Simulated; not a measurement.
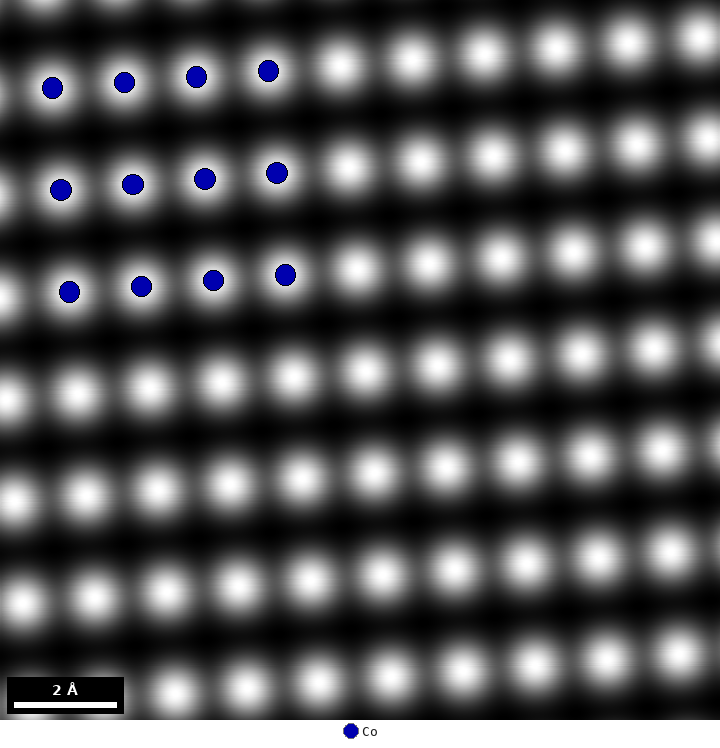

Z-contrast image of Co (Im-3m, No. 229) along [110]. Simulated incoherent Z contrast: every atom adds Z^1.7 spread by a probe of 0.82 Å full width; channelling and multiple scattering are left out. The probe carries 25 % of its weight in a tail 2.5 times as wide. The display is stretched by a gamma of 0.8; percentages refer to the linear signal. A slight drift was added. Model: the input geometry of an electronic-structure calculation (not necessarily at equilibrium); the starting structure was generated, so it need not be a known form of this composition.

Coloured dots in one corner mark the columns of the model.

**What can be read from this image?**

The columns repeat on a rectangular net of 1.40 × 1.99 Å (plane group p2mm). All columns are alike (Co). The shortest distance between visible columns is 1.40 Å in projection. Along the beam the structure repeats every 3.97 Å (by the cell; the image doesn't show it).

Run time: the PBE single point with spin-orbit coupling behind this needed 54 s on 4 threads (processor not recorded). The program was a development build.
